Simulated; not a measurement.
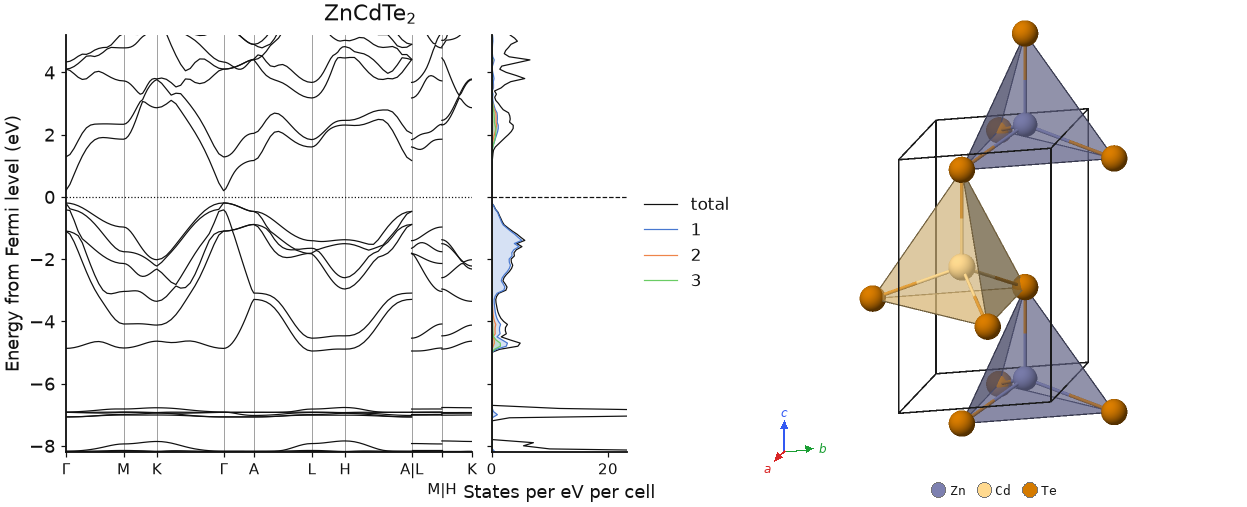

Band structure and density of states, beside the structure. Energies are counted from the Fermi level. The partial curves are projected on Löwdin-orthogonalised atomic shells; they sum to less than the total at higher energies, where shells without a projector contribute.

Structure: ZnCdTe2, space group P3m1, 4 atoms in the cell; a = 4.51 Å, b = 4.51 Å, c = 7.45 Å, α = 90.00°, β = 90.00°, γ = 120.00°.

DFT LDA, scalar-relativistic, plane waves, PAW, no spin polarisation, 6×6×4 k mesh, 420 eV cutoff, Gaussian smearing of 0.02 eV.

> Assign each number in the legend. The candidates: Cd 5s, Te 5p, Zn 4s.

1 is Te 5p; 2 is Cd 5s; 3 is Zn 4s.

> What does the band structure say about the gap?

A semiconductor. The gap along this path is 0.39 eV and direct: both edges lie at Γ.

The structure is an invented one, so it need not be a known or stable phase. Spin-orbit coupling is left out, which matters for Te.

Timing: the LDA single point behind this (4 atoms in its input) took 91 s on one thread of Intel Xeon at 2.7 GHz, with a peak memory of 0.65 GiB. The host was shared, so the time is rough. The program was a development build.
